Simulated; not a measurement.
## Two runs on Mg₃O₂

System: Mg₃O₂ (R-3c, 10 atoms in the cell).
Method of run 1: DFT PBE, scalar-relativistic, plane waves, PAW, spin-polarised.

The structure was made by swapping elements on the sites of another compound; it need not be a known phase. Text and figures count atoms from 1; the logs count them from 0 in places.

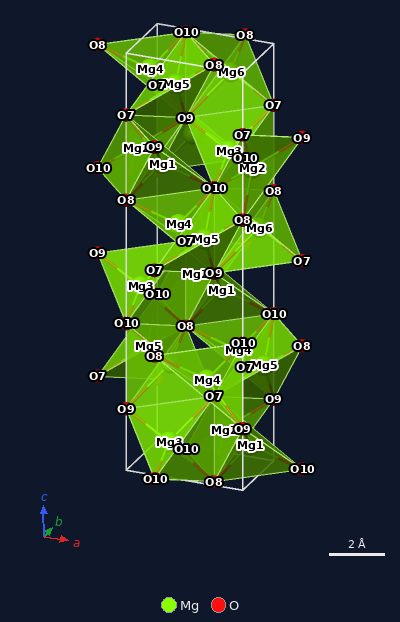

**Figure 1.** The structure (polyhedral view of the cell 3 times as large as that of the calculation, set on its symmetry axes, seen slightly off an axis; polyhedra are completed across the faces of the cell; atoms are numbered from 1 in the order of the input).

**The input, run 1**
```yaml
crystal:
  lattice:
    - [2.8415886566, 1.6405919758, 5.1721180781]
    - [-2.8415886566, 1.6405919758, 5.1721180781]
    - [0.0, -3.2811839517, 5.1721180781]
  atoms:
    - { symbol: Mg, position: [0.05625, 0.44375, 0.75] }
    - { symbol: Mg, position: [0.75, 0.05625, 0.44375] }
    - { symbol: Mg, position: [0.44375, 0.75, 0.05625] }
    - { symbol: Mg, position: [0.94375, 0.55625, 0.25] }
    - { symbol: Mg, position: [0.25, 0.94375, 0.55625] }
    - { symbol: Mg, position: [0.55625, 0.25, 0.94375] }
    - { symbol: O, position: [0.85218, 0.85218, 0.85218], spin: 1.0 }
    - { symbol: O, position: [0.64782, 0.64782, 0.64782], spin: 1.0 }
    - { symbol: O, position: [0.14782, 0.14782, 0.14782], spin: 1.0 }
    - { symbol: O, position: [0.35218, 0.35218, 0.35218], spin: 1.0 }
basis:
  ecutwfc: 420
kpoints:
  mp_grid: { grid: [6, 6, 6] }
hamiltonian:
  xc: pbe
scf:
  occupations: { method: gaussian, width: 0.1 }
  lower_state_search: "off"
output:
  forces: true
  stress: true
  eigenvalues: true
  populations: true
magnetization:
  spin_polarized: true
```

Launched with:
```bash
dft run input.yaml --threads 1 --pin off --max-ram 2560MiB --backend cpu --events-out ev --progress --plain --runs-dir out
```

Hardware: 1 thread of Intel Xeon @ 2.50GHz (Skylake/Cascade Lake), 192 GiB of memory available, shared host.

**Output, shortened to warnings, some set-up lines, iterations and results (run 1)**
```
WARN: the starting moments were not kept: the SCF closed with an absolute magnetisation of 7.9e-6 μB, where they sum to 4 μB in size (4 sites). That is at most 0.1 of that sum. Measured as dr2_m measures the in/out step, that magnetisation stands 2.7e-12 eV from none, at or under the dr2_threshold of 1.0e-7 eV: it is no larger than a step whose dr2_m would equal this threshold. The system may …
Basis set: ecut = 420 eV, 2849 PW (Γ), exchange–correlation on 90×90×90 points (8 copies of the dense FFT grid, shifted against one another)
Symmetry: 12 space group operations
k-points: 32 of 216
Initial density: superposition of atomic densities (chi_scale 0.1, normalization cell, long waves kept (reshape's long-wave potential 0.02 eV rms))
[...]
SCF iter   1: F=—  HF=-13818.167802 eV  |F-HF|=—  |Δ(HF+E_count)|=         —  Δρ=7.04e-2 (↑7.04e-2 ↓3.12e-2)  dr2=5.53e0  dr2_m=1.98e0  M=0.571 μB ∫|m|=1.083 μB  β_m=0.30  …
SCF iter   2: F=—  HF=-13817.637713 eV  |F-HF|=—  |Δ(HF+E_count)|=   5.30e-1  Δρ=4.25e-2 (↑4.25e-2 ↓2.91e-2)  dr2=1.38e0  dr2_m=1.23e0  M=0.387 μB ∫|m|=0.830 μB  β_m=0.30  …
SCF iter   3: F=—  HF=-13817.770210 eV  |F-HF|=—  |Δ(HF+E_count)|=   1.32e-1  Δρ=2.69e-2 (↑2.41e-2 ↓2.69e-2)  dr2=4.23e-1  dr2_m=7.39e-1  M=0.290 μB ∫|m|=0.663 μB  β_m=0.30  …
SCF iter   4: F=—  HF=-13817.934314 eV  |F-HF|=—  |Δ(HF+E_count)|=   1.64e-1  Δρ=1.85e-2 (↑1.84e-2 ↓1.85e-2)  dr2=3.18e-2  dr2_m=4.41e-1  M=0.224 μB ∫|m|=0.533 μB  β_m=0.30  …
SCF iter   5: F=—  HF=-13818.020091 eV  |F-HF|=—  |Δ(HF+E_count)|=   8.58e-2  Δρ=1.43e-2 (↑1.43e-2 ↓1.41e-2)  dr2=1.86e-2  dr2_m=2.63e-1  M=0.177 μB ∫|m|=0.432 μB  β_m=0.30  …
[... 7 lines ...]
SCF iter  13: F=-13818.148070 eV  HF=-13818.148070 eV  |F-HF|=8.93e-9  |Δ(HF+E_count)|=   3.08e-6  Δρ=2.62e-6 (↑2.62e-6 ↓2.43e-6)  dr2=2.49e-8  dr2_m=4.18e-9  M=0.000 μB …
SCF iter  14: F=-13818.148070 eV  HF=-13818.148070 eV  |F-HF|=2.23e-9  |Δ(HF+E_count)|=   5.92e-9  Δρ=9.17e-7 (↑9.17e-7 ↓7.51e-7)  dr2=2.03e-9  dr2_m=6.45e-10  M=-0.000 μB …
SCF iter  15: F=-13818.148070 eV  HF=-13818.148070 eV  |F-HF|=2.87e-10  |Δ(HF+E_count)|=   3.71e-9  Δρ=3.47e-7 (↑3.47e-7 ↓2.85e-7)  dr2=3.95e-10  dr2_m=8.58e-11  M=-0.000 μB …
SCF iter  16: F=-13818.148070 eV  HF=-13818.148070 eV  |F-HF|=2.18e-11  |Δ(HF+E_count)|=  6.71e-10  Δρ=7.81e-8 (↑6.15e-8 ↓7.81e-8)  dr2=1.34e-11  dr2_m=4.71e-12  M=-0.000 μB …
SCF 1 converged in 16 iterations: F = -13818.148070 eV  dr2 = 1.34e-11
SCF converged after 16 iterations
Magnetization: -0.0000 μB (42.0000 up, 42.0000 down)
Absolute magnetization: 0.0000 μB (∫|ρ↑−ρ↓|, with the PAW one-centre terms)
Spin contamination: 0.0000 ħ² per cell (⟨S²⟩ above its minimum at these occupations)
Per-site moments (μB) at R_I (Å): [(-5.327211267971976e-8, 0.9135914830020111), (-5.327211268468146e-8, 0.9135914830020109), (-5.327211262073235e-8, 0.9135914830020111), (-5.327211267434147e-8, 0.9135914830020109), (-5.327211267169678e-8, 0.9135914830020105), (-5.32721126949858e-8, …
Free energy (F): -13818.148070 eV
Harris-Foulkes:  -13818.148070 eV  (|F-HF|=2.18e-11)
Internal energy: -13818.135119 eV  (E = F + TS)
E sigma→0 (E₀):  -13818.141594 eV
Entropy (-TS):   -0.012951 eV (-1.295 meV/atom)
Fermi energy:    8.211068 eV
--- Per-component energies (eV) ---
  E_band       = -2109.675890
  E_kinetic    = 1151.326804
  E_local      = -10677.824906  (includes V_loc(G=0)·N_el)
  E_nonlocal   = 762.261131
  E_hartree    = 3784.590094
  E_xc         = -470.368272
  E_vxc        = -602.685927  (∫ρ·V_xc dr)
  E_paw        = -2385.832717  (= ΣΔE_a)
  E_vpaw       = -311.942675  (= ΣTr[D̂ρ^β])
  E_aug_tail   = 0.009422  (compensation charges beyond the density's cutoff)
  E_ewald      = -5982.296675
  E_smearing   = -0.012951  (= −TS)
  E_closure    = 0.000000  (closes the sum)
  Σ components = -13818.148070   (vs F -13818.148070, Δ=0.00e0)
--- Forces (eV/Å), atoms counted from 1 ---
  atom   1  Mg     0.56588547     0.00000000     0.00000000
  atom   2  Mg    -0.28294273     0.49007119     0.00000000
  atom   3  Mg    -0.28294273    -0.49007119    -0.00000000
  atom   4  Mg    -0.56588547     0.00000000     0.00000000
  atom   5  Mg     0.28294273    -0.49007119    -0.00000000
  atom   6  Mg     0.28294273     0.49007119     0.00000000
  atom   7  O     -0.00000000     0.00000000    -1.12598311
  atom   8  O     -0.00000000    -0.00000000     1.12598311
  atom   9  O      0.00000000    -0.00000000     1.12598311
  atom  10  O      0.00000000     0.00000000    -1.12598311
  max |Σ_I F_I| component: 1.11e-16 eV/Å
--- Stress (GPa, compression-positive) ---
       -7.986833       0.000000       0.000000
        0.000000      -7.986833      -0.000000
       -0.000000      -0.000000      -4.017751
  P = ⅓ Tr σ = -6.6638 GPa (-66.638 kbar)
--- Löwdin populations: 10 sites ---
  site symbol       q [e]    m [muB]
     0     Mg      8.8439    -0.0000
     1     Mg      8.8439    -0.0000
     2     Mg      8.8439    -0.0000
     3     Mg      8.8439    -0.0000
[...]
```

The input of run 2 differs as follows (lines with − go, lines with + come):
```diff
-    - { symbol: O, position: [0.85218, 0.85218, 0.85218], spin: 1.0 }
-    - { symbol: O, position: [0.64782, 0.64782, 0.64782], spin: 1.0 }
-    - { symbol: O, position: [0.14782, 0.14782, 0.14782], spin: 1.0 }
-    - { symbol: O, position: [0.35218, 0.35218, 0.35218], spin: 1.0 }
+    - { symbol: O, position: [0.85218, 0.85218, 0.85218] }
+    - { symbol: O, position: [0.64782, 0.64782, 0.64782] }
+    - { symbol: O, position: [0.14782, 0.14782, 0.14782] }
+    - { symbol: O, position: [0.35218, 0.35218, 0.35218] }
-  populations: true
-magnetization:
-  spin_polarized: true
```

How does run 2 compare with run 1?

The energy is the same within 0.01 meV per atom. The SCF takes 7 iterations against 16. On the same kind of shared host run 2 took about 0.19 times as long. The two runs start from different initial densities, which also moves the count.

**Output, shortened to warnings, some set-up lines, iterations and results (run 2)**
```
Basis set: ecut = 420 eV, 2849 PW (Γ), exchange–correlation on 90×90×90 points (8 copies of the dense FFT grid, shifted against one another)
Symmetry: 12 space group operations
k-points: 32 of 216
Initial density: superposition of atomic densities (neutral atoms: chi_scale 0, normalization atom), corrected by the library's trained network
[...]
SCF iter   1: F=—  HF=-13818.150743 eV  |F-HF|=—  |Δ(HF+E_count)|=         —  Δρ=3.60e-3  dr2=1.86e-2  ethr=1.77e-3  ⟨swp⟩=8.2  Hψ=7520  notcnv=0  defer=4
SCF iter   2: F=—  HF=-13818.149223 eV  |F-HF|=—  |Δ(HF+E_count)|=   1.52e-3  Δρ=1.97e-3  dr2=8.20e-3  ethr=2.21e-5  ⟨swp⟩=1.1  Hψ=1924  notcnv=0  defer=6
SCF iter   3: F=—  HF=-13818.148181 eV  |F-HF|=—  |Δ(HF+E_count)|=   1.04e-3  Δρ=4.96e-4  dr2=7.83e-4  ethr=9.76e-6  ⟨swp⟩=2.0  Hψ=1999  notcnv=0  defer=6
SCF iter   4: F=—  HF=-13818.147957 eV  |F-HF|=—  |Δ(HF+E_count)|=   2.24e-4  Δρ=1.10e-4  dr2=1.18e-5  ethr=9.32e-7  ⟨swp⟩=2.0  Hψ=2018  notcnv=0  defer=6
SCF iter   5: F=—  HF=-13818.148070 eV  |F-HF|=—  |Δ(HF+E_count)|=   1.13e-4  Δρ=3.67e-5  dr2=2.12e-6  ethr=1.40e-8  ⟨swp⟩=2.0  Hψ=2795  notcnv=0  defer=6
SCF iter   6: F=—  HF=-13818.148070 eV  |F-HF|=—  |Δ(HF+E_count)|=   1.39e-8  Δρ=1.05e-5  dr2=3.56e-7  ethr=2.53e-9  ⟨swp⟩=3.0  Hψ=2978  notcnv=0  defer=6
SCF iter   7: F=-13818.148070 eV  HF=-13818.148070 eV  |F-HF|=5.66e-10  |Δ(HF+E_count)|=   6.80e-8  Δρ=2.72e-6  dr2=1.16e-8  ethr=1.19e-10  ⟨swp⟩=9.1  Hψ=6557  notcnv=0
SCF 1 converged in 7 iterations: F = -13818.148070 eV  dr2 = 1.16e-8
SCF converged after 7 iterations
Free energy (F): -13818.148070 eV
Harris-Foulkes:  -13818.148070 eV  (|F-HF|=5.66e-10)
Internal energy: -13818.135119 eV  (E = F + TS)
E sigma→0 (E₀):  -13818.141594 eV
Entropy (-TS):   -0.012951 eV (-1.295 meV/atom)
Fermi energy:    8.211078 eV
--- Per-component energies (eV) ---
  E_band       = -2109.676186
  E_kinetic    = 1151.325997
  E_local      = -10677.824039  (includes V_loc(G=0)·N_el)
  E_nonlocal   = 762.261022
  E_hartree    = 3784.589529
  E_xc         = -470.368112
  E_vxc        = -602.685725  (∫ρ·V_xc dr)
  E_paw        = -2385.832263  (= ΣΔE_a)
  E_vpaw       = -311.943495  (= ΣTr[D̂ρ^β])
  E_aug_tail   = 0.009422  (compensation charges beyond the density's cutoff)
  E_ewald      = -5982.296675
  E_smearing   = -0.012951  (= −TS)
  E_closure    = -0.000000  (closes the sum)
  Σ components = -13818.148070   (vs F -13818.148070, Δ=0.00e0)
--- Forces (eV/Å), atoms counted from 1 ---
  atom   1  Mg     0.56590068     0.00000000     0.00000000
  atom   2  Mg    -0.28295034     0.49008436     0.00000000
  atom   3  Mg    -0.28295034    -0.49008436    -0.00000000
  atom   4  Mg    -0.56590068     0.00000000     0.00000000
  atom   5  Mg     0.28295034    -0.49008436    -0.00000000
  atom   6  Mg     0.28295034     0.49008436     0.00000000
  atom   7  O     -0.00000000     0.00000000    -1.12597869
  atom   8  O      0.00000000    -0.00000000     1.12597869
  atom   9  O     -0.00000000    -0.00000000     1.12597869
  atom  10  O     -0.00000000     0.00000000    -1.12597869
  max |Σ_I F_I| component: 4.44e-16 eV/Å
--- Stress (GPa, compression-positive) ---
       -7.986791      -0.000000       0.000000
        0.000000      -7.986791      -0.000000
        0.000000      -0.000000      -4.017701
  P = ⅓ Tr σ = -6.6638 GPa (-66.638 kbar)
```

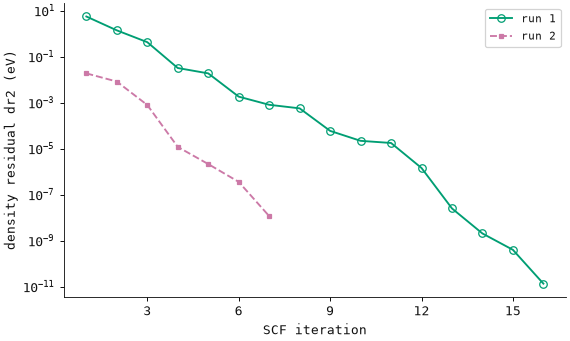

**Figure 2.** Convergence of the two runs: density residual dr2 against the SCF iteration. Run 1 takes 16 iterations in all, and run 2 takes 7.

**The two runs side by side**

```tsv
quantity	run 1	run 2
outcome	converged	converged
free energy per atom (eV)	−1381.8148	−1381.8148
energy per atom, smearing taken to zero (eV)	−1381.8142	−1381.8142
gap on the mesh (eV)	0.00	0.00
net moment of the cell (μB)	0.00	–
absolute moment of the cell (μB)	0.00	–
pressure (GPa)	−6.66	−6.66
largest force (eV/Å)	1.126	1.126
SCF iterations	16	7
irreducible k-points	32	32
plane waves at Γ	2849	2849
wall time (shared host)	64 s	12 s
```

For both runs: The cell is under a tension of 6.7 GPa at this level, so it is not at its volume of zero pressure. For run 1: Warnings: starting moments were lost or changed.
